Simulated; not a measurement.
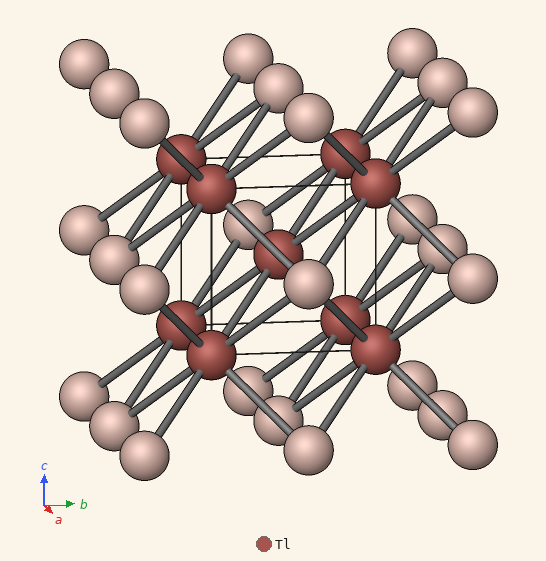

View slightly off an axis, drawn as a ball-and-stick model. The drawn cell (a repeat of the simulation cell) is drawn as a box. Atoms just outside the outline that bond to atoms inside are added, in fainter colours.

Tl, a = 3.959 Å, b = 3.959 Å, c = 4.009 Å, α = 90.00°, β = 90.00°, γ = 90.00°. Strictly the space group is I4/mmm (No. 139, within 0.01 Å). It is a distorted form of a body-centred cubic structure, space group Im-3m (No. 229) within 0.25 Å: body-centred cubic (W type). Origin of the cell: a structure based on an entry of the Crystallography Open Database. Earlier steps of the study, as a rule a relaxation of our own, may have changed the cell and positions, so they can lie some per cent off the listed ones. A calculation with the program used it as input.

This one geometry was computed with an electronic-structure code (DFT, plane waves, PAW) at three levels of theory: PBE with spin-orbit coupling, r2SCAN and PBE.

How does the band gap change with the level of theory?

All levels give a metal.

Collect the results in a table.

| level | cutoff (eV) | k-mesh of the run's cell | gap (eV) | pressure (GPa) |
| --- | --- | --- | --- | --- |
| PBE with spin-orbit coupling | 420 | 20×20×20 | metal | -0.5 |
| r2SCAN | 500 | 20×20×20 | metal | -1.2 |
| PBE | 420 | 20×20×20 | metal | 0.0 |

Gaps are taken on the k-mesh, the band path or extra points of each run.

Wall-clock times: PBE single point, 69 s; r2SCAN single point, 1.7 min; PBE single point with spin-orbit coupling, 2.8 min. They ran on one thread of Intel Xeon at 2.5 GHz (Skylake/Cascade Lake). Launch command: `dft run input.yaml --threads 1 --pin off --max-ram 2560MiB --backend cpu --events-out ev --progress --plain --runs-dir out`. The times give a sense of scale, and aren't a controlled comparison. The hosts were shared, and the program was a development build.
